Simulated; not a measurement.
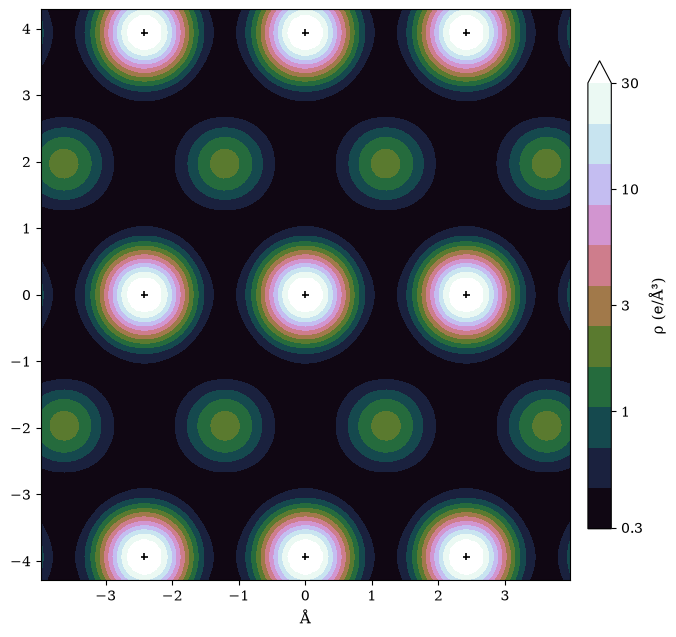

The valence pseudo-density on a plane through atoms (crosses mark nuclei in the plane).

Level of theory: DFT, r2SCAN, plane waves (500 eV) with PAW, scalar-relativistic.

Candidates:
A. Co, a = 2.42 Å, b = 2.42 Å, c = 7.88 Å, α = 90.00°, β = 90.00°, γ = 120.00°. Space group P6₃/mmc; set up as Co, dhcp; a generated structure, not necessarily the stable one; a base cell at its own volume; computed without spin polarisation.
B. B, a = 1.68 Å, b = 1.68 Å, c = 15.32 Å, α = 90.00°, β = 90.00°, γ = 120.00°. Space group P6₃/mmc; set up as B, dhcp; a generated structure, not necessarily the stable one; changed on purpose from its base cell (volume × 0.96); computed pressure about 6 GPa in this cell.
C. Mn, a = 2.39 Å, b = 2.39 Å, c = 2.39 Å, α = 90.00°, β = 90.00°, γ = 90.00°. Space group Pm-3m; set up as Mn, simple cubic; a generated structure, not necessarily the stable one; changed on purpose from its base cell (volume × 1.08); computed pressure about 13 GPa in this cell; spin-polarised.

Question: Which candidate gave the map?

Answer: Candidate A: Co on the (100) plane of the conventional cell, which holds Co. Co–Co (2.42 Å): ρ is about 0.38 e/Å³ halfway.

Run times: 3 timed runs behind this (r2SCAN equation of state) needed 12 to 36 s of wall time each, on one thread of Intel Xeon Platinum 8259CL (Skylake/Cascade Lake). Launch command: `dft run input.yaml --threads 1 --pin off --max-ram 3584MiB --backend cpu --events-out ev --progress --plain --runs-dir out`. The hosts were shared, and the program was a development build.
